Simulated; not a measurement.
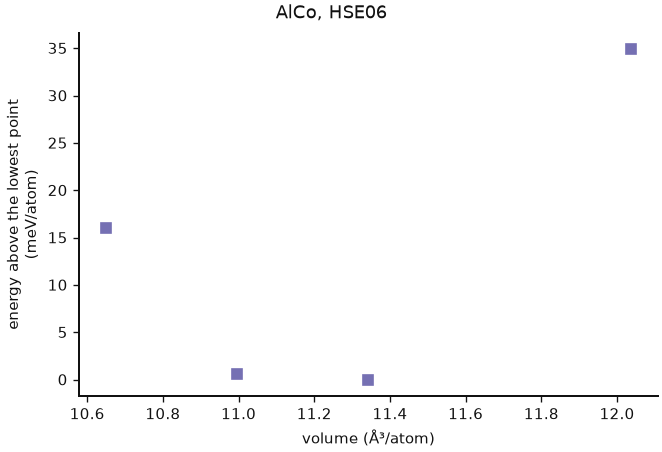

Plotted: energy above the lowest point against volume for AlCo, space group Pm-3m (No. 221) (one of a set of cubic test structures, which need not be the stable phase).

Calculation (development build): equation of state of a cubic crystal from periodic Kohn-Sham density functional theory without spin, third-order Birch-Murnaghan fit to the free energies; pressure corrected for the finite basis. Level: HSE06.

structure type CsCl; atoms in cell 2; space group number 221; lattice centring simple cubic; k mesh 4×4×4; occupation method Fermi–Dirac; occupation width 0.1 eV; wave cutoff 700 eV; datasets hard PAW; density tolerance 1e-10 eV; bands 18; density cutoff ratio 4; search for lower states default; exchange singularity regularized.

The point at volume 11.69 Å³/atom is left out of the plot. What does the calculation give there?

```json
{"volume (Å³/atom)": "11.69", "energy above the lowest point (meV/atom)": "12.1"}
```

Limits of the calculation: coarse k-mesh, values are not converged in k; pseudopotentials made with PBE, not this functional; run without spin, though Co often carries a moment.
